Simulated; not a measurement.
# Thickness series of a Cu/BN/Cu junction, part 2 of 7

How fast does the current through Cu/BN/Cu fall with each added layer? Both electrodes are Cu fcc(111); the barrier is BN zinc blende(111) (whole bilayers). In the first transport cell, after relaxation, the nearest pair of electrode and barrier is Cu–N at 1.99 Å, along the normal, at the lower face and Cu–B at 2.50 Å, at a slant, at the upper one. All share a net of side 2.567 Å, which strains the lower electrode by +0.0 % and the barrier by +0.0 %, against typed lattice constants near PBE's. The first steps treat the bulk electrodes alone.

PBE DFT, plane waves, PAW files (the session's first sound run).

So far. Step 2 (Layer spacing of the electrode): Little changed from the start: no atom moved by 0.005 Å and no cell edge by 0.1 %.

## 3. Relaxing the interfaces

System of this step: Cu/BN/Cu. The cell holds 16 atoms: 8 Cu, 4 N and 4 B. Cell: a = 2.567 Å, b = 2.567 Å, c = 39.104 Å, α = 90.0°, β = 90.0°, γ = 120.0°. Vacuum lies along c.

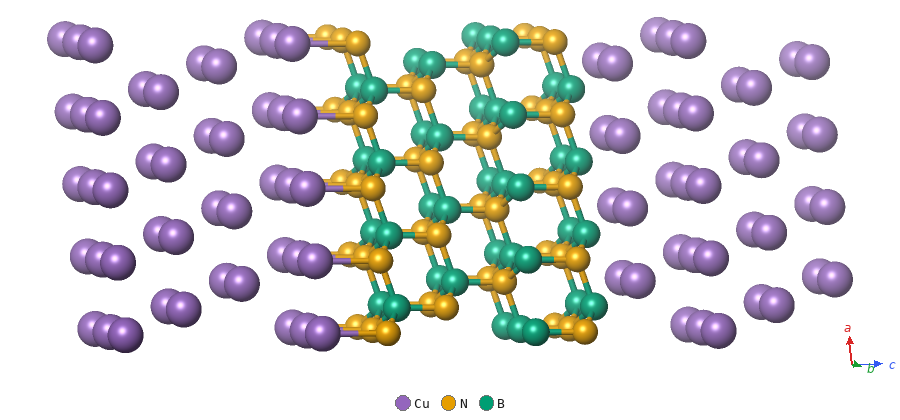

The cell of this step (copper purple, nitrogen orange, boron teal). 4×2×1 cells are drawn. Some periodic images of atoms are drawn too.

Tunnelling depends exponentially on distance, so the interfaces are relaxed first. A short slab in vacuum serves: only the barrier and the layers next to it are taken over, and later cells can add or drop layers in the barrier's middle. The dipole correction removes the field that unlike faces would set up across the vacuum.

input.yaml

```yaml
crystal:
  lattice:
    - [2.567, 0.0, 0.0]
    - [-1.2835, 2.2230872115, 0.0]
    - [0.0, 0.0, 39.1042999441]
  atoms:
    - { symbol: Cu, position: [0.0, 0.0, 0.2045810822] }
    - { symbol: Cu, position: [0.33333333, 0.66666667, 0.2581727794] }
    - { symbol: Cu, position: [0.66666667, 0.33333333, 0.3117644767] }
    - { symbol: Cu, position: [0.0, 0.0, 0.365356174] }
    - { symbol: "N", position: [0.0, 0.0, 0.4185472554] }
    - { symbol: B, position: [0.33333333, 0.66666667, 0.4319451797] }
    - { symbol: "N", position: [0.33333333, 0.66666667, 0.4721389526] }
    - { symbol: B, position: [0.66666667, 0.33333333, 0.485536877] }
    - { symbol: "N", position: [0.66666667, 0.33333333, 0.5257306499] }
    - { symbol: B, position: [0.0, 0.0, 0.5391285742] }
    - { symbol: "N", position: [0.0, 0.0, 0.5793223472] }
    - { symbol: B, position: [0.33333333, 0.66666667, 0.5927202715] }
    - { symbol: Cu, position: [0.66666667, 0.33333333, 0.634643826] }
    - { symbol: Cu, position: [0.0, 0.0, 0.6882355233] }
    - { symbol: Cu, position: [0.33333333, 0.66666667, 0.7418272206] }
    - { symbol: Cu, position: [0.66666667, 0.33333333, 0.7954189178] }
kpoints:
  mp_grid: { grid: [12, 12, 1] }
scf:
  occupations: { method: fermi_dirac, width: 0.1 }
  max_iter: 150
hamiltonian:
  xc: pbe
efield:
  axis: 3
  dipole_correction: true
relax:
  f_tol: 0.04
  max_steps: 60
output:
  forces: true
```

On the command line:

```
dft run input.yaml --threads 4 --pin off --max-ram 12288MiB --backend cpu --events-out ev --progress --plain --runs-dir out
```

Numbers of over 12 decimals in the logs are rounded to 6 here.

What it wrote:

```text
[...]
Crystal: 16 atoms, lattice volume = 223.155 Å³
Basis set: ecut = 420 eV, 4445 PW (Γ), exchange–correlation on 36×36×540 points (8 copies of the dense FFT grid, shifted against one another)
Bands: 111, of which v1, the nominal top of the filled ones, is band 92 counted from 1 (91 counted from 0)
Symmetry: 6 space group operations
[...]
k-points: 19 of 144 (time reversal used)
[...]
SCF iter   1: F=—  HF=-55167.086944 eV  |F-HF|=—  |Δ(HF+E_count)|=         —  Δρ=1.47e-2  dr2=1.04e1  ethr=1.77e-3  p=0.003 e·Å  D=2.56e-3 V/Å  ΔV_dip=-0.10 eV  dr2_dipole=2.21e-1  V_vac-E_F(+/−)=4.93/5.04 eV  ⟨swp⟩=6.3  Hψ=8271  notcnv=0  defer=110
efield: sawtooth ramp at fractional position 0.9500 (placed from the atoms, in the widest stretch of the axis that holds none; the zero of the levels goes with the place), width 0.1000; the density the first Hamiltonian is built on has a dipole p = 0.003 e·Å; the dipole correction subtracts the counter field D = 2.56e-3 V/Å, which shifts the + side's vacuum level by -0.10 eV against the − side's; the planar-averaged density in the ramp window peaks in size at 7.3e-5 e/Å³
[...]
SCF iter   2: F=—  HF=-55167.021153 eV  |F-HF|=—  |Δ(HF+E_count)|=   6.58e-2  Δρ=2.17e-2  dr2=2.15e1  ethr=1.77e-3  p=0.001 e·Å  D=6.32e-4 V/Å  ΔV_dip=-0.02 eV  dr2_dipole=3.76e0  V_vac-E_F(+/−)=4.63/4.65 eV  ⟨swp⟩=2.5  Hψ=2709  notcnv=0  defer=176  recentre
[...]
SCF iter  12: F=-55166.719998 eV  HF=-55166.719999 eV  |F-HF|=8.35e-7  |Δ(HF+E_count)|=   1.08e-6  Δρ=1.65e-5  dr2=1.16e-6  ethr=2.17e-8  p=0.000 e·Å  D=1.51e-4 V/Å  ΔV_dip=-0.01 eV  dr2_dipole=8.58e-8  V_vac-E_F(+/−)=4.82/4.83 eV  ⟨swp⟩=3.1  Hψ=7343  notcnv=0
SCF 1 converged in 12 iterations: F = -55166.719998 eV  dr2 = 1.16e-6
[...]
relax step   1: F+E_penalty+E_count = -55166.71999827 eV  Δ(F+E_penalty+E_count) = +0.000e0 eV  max|allowed force component| = 2.023e0 eV/Å  Δτ_max = 0.0000 Å  (12 SCF iters, dr2 threshold 4.00e-5 eV, accepted)
[...]
SCF iter   1: F=—  HF=-55167.088612 eV  |F-HF|=—  |Δ(HF+E_count)|=         —  Δρ=1.29e-2  dr2=2.75e-1  ethr=1.52e-4  p=0.000 e·Å  D=1.51e-4 V/Å  ΔV_dip=-0.01 eV  dr2_dipole=7.32e-3  V_vac-E_F(+/−)=4.82/4.83 eV  ⟨swp⟩=1.7  Hψ=7565  notcnv=0  defer=176
efield: sawtooth ramp at fractional position 0.9500 (handed on by an earlier solve), width 0.1000; the density the first Hamiltonian is built on has a dipole p = 0.000 e·Å; the dipole correction subtracts the counter field D = 1.51e-4 V/Å, which shifts the + side's vacuum level by -0.01 eV against the − side's; the planar-averaged density in the ramp window peaks in size at 5.0e-5 e/Å³
[...]
SCF iter   2: F=—  HF=-55167.033394 eV  |F-HF|=—  |Δ(HF+E_count)|=   5.52e-2  Δρ=8.35e-3  dr2=1.42e-1  ethr=1.49e-4  p=0.005 e·Å  D=3.78e-3 V/Å  ΔV_dip=-0.15 eV  dr2_dipole=6.95e-2  V_vac-E_F(+/−)=4.75/4.90 eV  ⟨swp⟩=2.1  Hψ=3682  notcnv=0  defer=176
[...]
SCF iter   8: F=-55167.006766 eV  HF=-55167.006807 eV  |F-HF|=4.06e-5  |Δ(HF+E_count)|=   7.42e-8  Δρ=9.81e-5  dr2=3.88e-5  ethr=5.43e-8  p=0.000 e·Å  D=2.36e-4 V/Å  ΔV_dip=-0.01 eV  dr2_dipole=2.06e-6  V_vac-E_F(+/−)=4.81/4.82 eV  ⟨swp⟩=3.2  Hψ=7512  notcnv=0
SCF 2 converged in 8 iterations: F = -55167.006766 eV  dr2 = 3.88e-5
relax step   2: F+E_penalty+E_count = -55167.00676597 eV  Δ(F+E_penalty+E_count) = -2.868e-1 eV  max|allowed force component| = 1.191e0 eV/Å  Δτ_max = 0.0834 Å  (8 SCF iters, dr2 threshold 1.00e-4 eV, accepted)
SCF iter   1: F=—  HF=-55167.284871 eV  |F-HF|=—  |Δ(HF+E_count)|=         —  Δρ=1.51e-2  dr2=5.70e-1  ethr=2.05e-3  p=0.000 e·Å  D=2.36e-4 V/Å  ΔV_dip=-0.01 eV  dr2_dipole=1.45e-1  V_vac-E_F(+/−)=4.77/4.78 eV  ⟨swp⟩=5.6  Hψ=5658  notcnv=0  defer=100
[...]
SCF iter   8: F=-55167.154594 eV  HF=-55167.154641 eV  |F-HF|=4.78e-5  |Δ(HF+E_count)|=   7.05e-6  Δρ=7.23e-5  dr2=3.39e-5  ethr=4.82e-8  p=0.000 e·Å  D=1.93e-4 V/Å  ΔV_dip=-0.01 eV  dr2_dipole=2.10e-5  V_vac-E_F(+/−)=4.80/4.80 eV  ⟨swp⟩=3.3  Hψ=8161  notcnv=0
SCF 3 converged in 8 iterations: F = -55167.154594 eV  dr2 = 3.39e-5
relax step   3: F+E_penalty+E_count = -55167.15459353 eV  Δ(F+E_penalty+E_count) = -1.478e-1 eV  max|allowed force component| = 5.510e-1 eV/Å  Δτ_max = 0.1297 Å  (8 SCF iters, dr2 threshold 8.86e-5 eV, accepted)
[...]
relax step   4: F+E_penalty+E_count = -55167.17766734 eV  Δ(F+E_penalty+E_count) = -2.307e-2 eV  max|allowed force component| = 1.252e-1 eV/Å  Δτ_max = 0.0836 Å  (7 SCF iters, dr2 threshold 6.50e-5 eV, accepted)
[...]
relax step   5: F+E_penalty+E_count = -55167.17984887 eV  Δ(F+E_penalty+E_count) = -2.182e-3 eV  max|allowed force component| = 7.489e-2 eV/Å  Δτ_max = 0.0279 Å  (9 SCF iters, accepted)
SCF iter   1: F=—  HF=-55167.180420 eV  |F-HF|=—  |Δ(HF+E_count)|=         —  Δρ=5.55e-4  dr2=1.36e-3  ethr=2.14e-6  p=0.000 e·Å  D=2.73e-4 V/Å  ΔV_dip=-0.01 eV  dr2_dipole=3.28e-5  V_vac-E_F(+/−)=4.79/4.80 eV  ⟨swp⟩=2.6  Hψ=4051  notcnv=0  defer=174
[...]
SCF iter   9: F=-55167.180068 eV  HF=-55167.180068 eV  |F-HF|=2.83e-8  |Δ(HF+E_count)|=   4.30e-8  Δρ=1.80e-6  dr2=3.20e-8  ethr=5.43e-11  p=0.000 e·Å  D=2.96e-4 V/Å  ΔV_dip=-0.01 eV  dr2_dipole=1.11e-8  V_vac-E_F(+/−)=4.79/4.80 eV  ⟨swp⟩=3.1  Hψ=6740  notcnv=0
SCF 6 converged in 9 iterations: F = -55167.180068 eV  dr2 = 3.20e-8
relax step   6: F+E_penalty+E_count = -55167.18006779 eV  Δ(F+E_penalty+E_count) = -2.189e-4 eV  max|allowed force component| = 1.461e-2 eV/Å  Δτ_max = 0.0044 Å  (9 SCF iters, accepted)
SCF converged after 9 iterations
Free energy (F): -55167.180068 eV
[...]
Internal energy: -55167.046332 eV  (E = F + TS)
E sigma→0 (E₀):  -55167.113200 eV
Entropy (-TS):   -0.133735 eV (-8.358 meV/atom)
Fermi energy:    7.934580 eV
Dipole field:    D = 0.000430 V/Å  (p = 0.000530 e·Å, saw-weighted, corrected)
Work function:   Φ+ = 4.7893 eV   Φ− = 4.8061 eV
Levels:          The Fermi level and band energies are counted from a zero that moves with the ramp; work functions are not
[...]
--- Forces (eV/Å), atoms counted from 1 ---
  atom   1  Cu     0.00000000     0.00000000     0.00004894
  atom   2  Cu    -0.00000000     0.00000000     0.00144416
  atom   3  Cu     0.00000000    -0.00000000    -0.00251269
  atom   4  Cu    -0.00000000     0.00000000    -0.00393865
  atom   5  N      0.00000000    -0.00000000     0.01461227
  atom   6  B      0.00000000    -0.00000000    -0.01165449
  atom   7  N      0.00000000     0.00000000     0.00510654
  atom   8  B      0.00000000    -0.00000000    -0.00644925
  atom   9  N      0.00000000     0.00000000    -0.00136151
  atom  10  B      0.00000000    -0.00000000     0.01042119
  atom  11  N     -0.00000000     0.00000000    -0.01416267
  atom  12  B      0.00000000    -0.00000000     0.00844968
  atom  13  Cu    -0.00000000     0.00000000    -0.00086237
  atom  14  Cu    -0.00000000     0.00000000     0.00281917
  atom  15  Cu    -0.00000000    -0.00000000    -0.00160356
  atom  16  Cu    -0.00000000     0.00000000    -0.00026902
  max |Σ_I F_I| component: 8.78e-5 eV/Å
--- Relaxed structure (6 steps of the walk, 6 accepted, 0 SCFs on fresh bases) ---
  F+E_penalty+E_count = -55167.18006779 eV   max|allowed force component| = 1.461e-2 eV/Å
  atoms:
    - { symbol: Cu, position: [5.828483792481288e-19, 0, 0.205615] }
    - { symbol: Cu, position: [0.333333, 0.666667, 0.258493] }
    - { symbol: Cu, position: [0.666667, 0.333333, 0.311876] }
    - { symbol: Cu, position: [-3.503507447511419e-19, 0, 0.364735] }
    - { symbol: N, position: [-1.609269302101927e-18, 0, 0.415693] }
    - { symbol: B, position: [0.333333, 0.666667, 0.426943] }
    - { symbol: N, position: [0.333333, 0.666667, 0.469103] }
    - { symbol: B, position: [0.666667, 0.333333, 0.481398] }
    - { symbol: N, position: [0.666667, 0.333333, 0.522967] }
    - { symbol: B, position: [-2.1532523813968606e-18, 0, 0.535309] }
    - { symbol: N, position: [-1.2745488805621757e-18, 0, 0.577062] }
    - { symbol: B, position: [0.333333, 0.666667, 0.589557] }
    - { symbol: Cu, position: [0.666667, 0.333333, 0.641017] }
    - { symbol: Cu, position: [4.013811349164317e-18, 0, 0.695355] }
    - { symbol: Cu, position: [0.333333, 0.666667, 0.748427] }
    - { symbol: Cu, position: [0.666667, 0.333333, 0.801521] }
```

Run time: 60 s. Hardware: 4 threads of Arm Neoverse V2, shared host; peak memory 0.99 GiB.

Relaxation path:

```
step  energy less that of the first step (eV)  largest force component (eV/Å)
   1                                   0.0000                          2.0230
   2                                  -0.2868                          1.1907
   3                                  -0.4346                          0.5510
   4                                  -0.4577                          0.1252
   5                                  -0.4599                          0.0749
   6                                  -0.4601                          0.0146
```

Forces are held to the 6 operations that the run works with; a distortion that breaks them can't arise in this run.

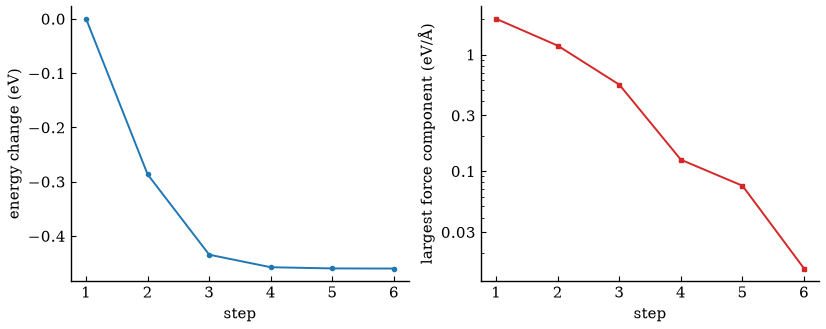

Energy and largest force along the relaxation.

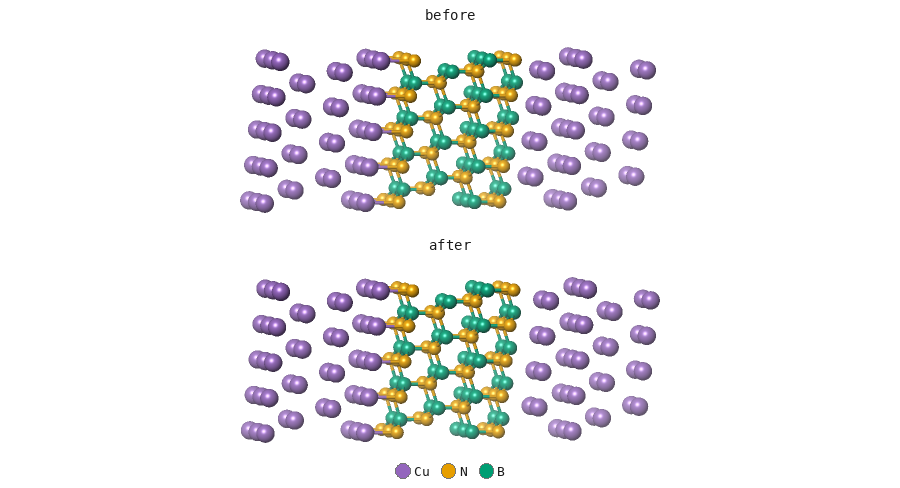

Before and after, at one scale.

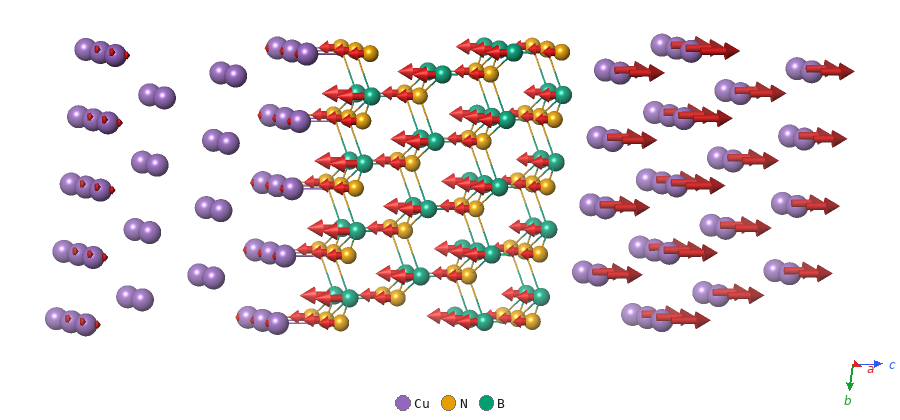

Displacements in the relaxation, exaggerated; the longest in the cell stands for 0.28 Å. 2×4×1 cells are drawn. Some periodic images of atoms are drawn too.

The atoms that moved most (Å):

```
atom     dx     dy      dz  length
Cu14  0.000  0.000   0.278   0.278
Cu15  0.000  0.000   0.258   0.258
Cu13  0.000  0.000   0.249   0.249
Cu16  0.000  0.000   0.239   0.239
  B6  0.000  0.000  -0.196   0.196
  B8  0.000  0.000  -0.162   0.162
 B10  0.000  0.000  -0.149   0.149
 B12  0.000  0.000  -0.124   0.124
```

Final coordinates:

```cif
data_structure
_symmetry_space_group_name_H-M 'P 1'
_symmetry_Int_Tables_number 1
_cell_length_a 2.5670
_cell_length_b 2.5670
_cell_length_c 39.1043
_cell_angle_alpha 90.000
_cell_angle_beta 90.000
_cell_angle_gamma 120.000
_cell_volume 223.16
loop_
_atom_site_label
_atom_site_type_symbol
_atom_site_fract_x
_atom_site_fract_y
_atom_site_fract_z
_atom_site_occupancy
Cu1 Cu 0.00000 0.00000 0.20561 1
Cu2 Cu 0.33333 0.66667 0.25849 1
Cu3 Cu 0.66667 0.33333 0.31188 1
Cu4 Cu 0.00000 0.00000 0.36473 1
N5 N 0.00000 0.00000 0.41569 1
B6 B 0.33333 0.66667 0.42694 1
N7 N 0.33333 0.66667 0.46910 1
B8 B 0.66667 0.33333 0.48140 1
N9 N 0.66667 0.33333 0.52297 1
B10 B 0.00000 0.00000 0.53531 1
N11 N 0.00000 0.00000 0.57706 1
B12 B 0.33333 0.66667 0.58956 1
Cu13 Cu 0.66667 0.33333 0.64102 1
Cu14 Cu 0.00000 0.00000 0.69536 1
Cu15 Cu 0.33333 0.66667 0.74843 1
Cu16 Cu 0.66667 0.33333 0.80152 1
```

Numbers from this step:

| Item | Value |
| --- | --- |
| free energy | -55167.1801 eV |
| Fermi energy | 7.935 eV |
| work function, upper face | 4.789 eV |
| work function, lower face | 4.806 eV |
| dipole moment | 5.30e-4 e·Å |
| dipole field | 4.30e-4 V/Å |

The largest force component on a free atom ends at 0.015 eV/Å. The work functions of the outer faces are 4.81 and 4.79 eV.

(Part 2 of 7 ends here.)

[Logs are printed without paths, hosts, clocks, repeated set-up lines and the standing remarks that a program may print on its own settings, such as how far it seeks lower states.]

[Hosts, paths, dates, database ids (printed as entryN), source tags and the programs' standing remarks are cut or masked in the printed files.]
